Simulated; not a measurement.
```cif
data_structure
_symmetry_space_group_name_H-M 'P 1'
_symmetry_Int_Tables_number 1
_cell_length_a 3.9308
_cell_length_b 3.9308
_cell_length_c 2.3640
_cell_angle_alpha 90.000
_cell_angle_beta 90.000
_cell_angle_gamma 120.000
_cell_volume 31.63
loop_
_atom_site_label
_atom_site_type_symbol
_atom_site_fract_x
_atom_site_fract_y
_atom_site_fract_z
_atom_site_occupancy
Ni1 Ni 0.00000 0.00000 0.00000 1
Ni2 Ni 0.33333 0.66667 0.50000 1
Ni3 Ni 0.66667 0.33333 0.50000 1
```

Space group P6/mmm; set up as Ni, omega (AlB2-type); a generated structure, not necessarily the stable one; a base cell at its own volume; computed without spin polarisation.

Method: DFT, PBEsol, plane waves (420 eV) with PAW, scalar-relativistic.

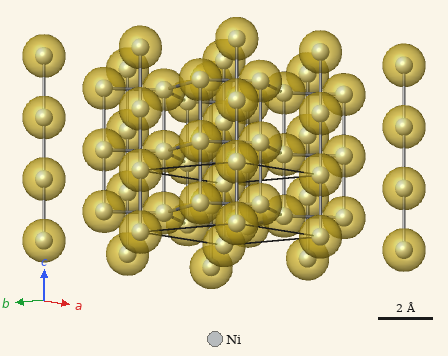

Ni. Isosurface of the valence charge density (pseudo) at 1 e/Å³ (yellow), seen at an oblique angle. Sticks mark near contacts.

Question: What does this surface tell about the bonding?

Answer: At this value the density breaks into separate islands; it holds about 80 % of the electrons treated as valence (semicore included). It bridges none of the near contacts. It is pinched off along the shortest Ni–Ni (2.27 Å) and Ni–Ni (2.36 Å) contacts. On the grid the lowest density along these lines, outside the cores, is 0.47 e/Å³ (Ni–Ni, 2.27 Å) and 0.37 e/Å³ (Ni–Ni, 2.36 Å).

Question: Metal or insulator at this level of theory?

Answer: It is gapless in this calculation (a metal or semimetal).

Timing: the PBEsol equation of state behind this (3 atoms in its input) needed 4.2 s of wall time on 2 threads of Intel Xeon Platinum 8375C (Ice Lake). The host was shared, and the program was a development build.
